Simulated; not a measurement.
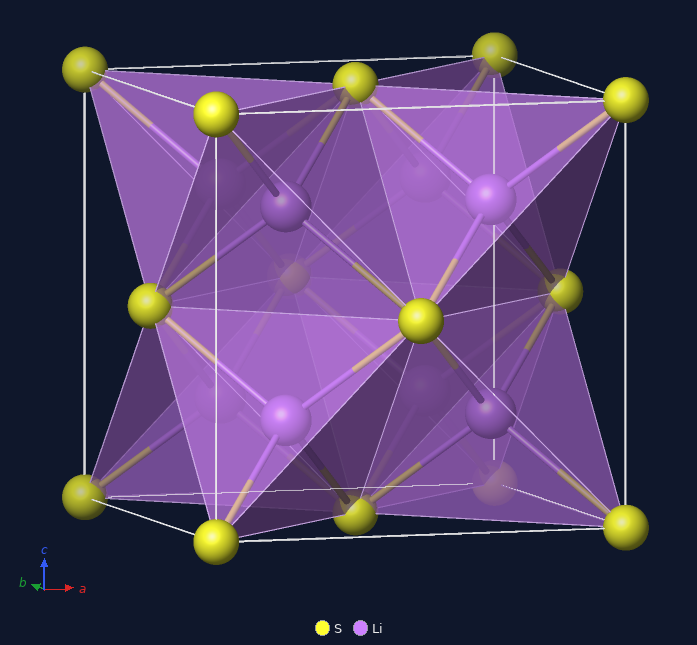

Crystal structure, polyhedral style, seen slightly off an axis. The wireframe shows the conventional unit cell.

Li$_{2}$S, antifluorite, space group Fm-3m (No. 225), a = 5.967 Å, b = 5.967 Å, c = 5.967 Å, α = 90.00°, β = 90.00°, γ = 90.00°. The model was built from a structure type filled with these elements by a generator (whether the compound takes this form wasn't checked). The cell was then strained or its atoms displaced on purpose. It was run through an electronic-structure code as a DFT input.

This one geometry was computed with an electronic-structure code (DFT, plane waves, PAW) at three levels of theory: HSE06, PBE and r2SCAN. It was relaxed with r2SCAN and then strained.

### How does the band gap change with the level of theory?

PBE: a gap of 3.45 eV, indirect; r2SCAN: a gap of 3.93 eV, indirect; HSE06: a gap of 4.38 eV, indirect.

### Collect the results in a table.

| level | cutoff (eV) | k-mesh of the run's cell | gap (eV) | pressure (GPa) |
| --- | --- | --- | --- | --- |
| HSE06 | 420 | 6×6×6 | 4.38 | -4.9 |
| PBE | 420 | 8×8×8 | 3.45 | -4.2 |
| r2SCAN | 500 | 8×8×8 | 3.93 | -4.6 |

Gaps are taken on the k-mesh, the band path or extra points of each run.

Wall times with 3 atoms in the input: PBE single point, 0.45 s; r2SCAN single point, 1.1 s; HSE06 single point, 15 s. They ran on 4 threads (processor not recorded). This isn't a like-for-like benchmark. The program was a development build.
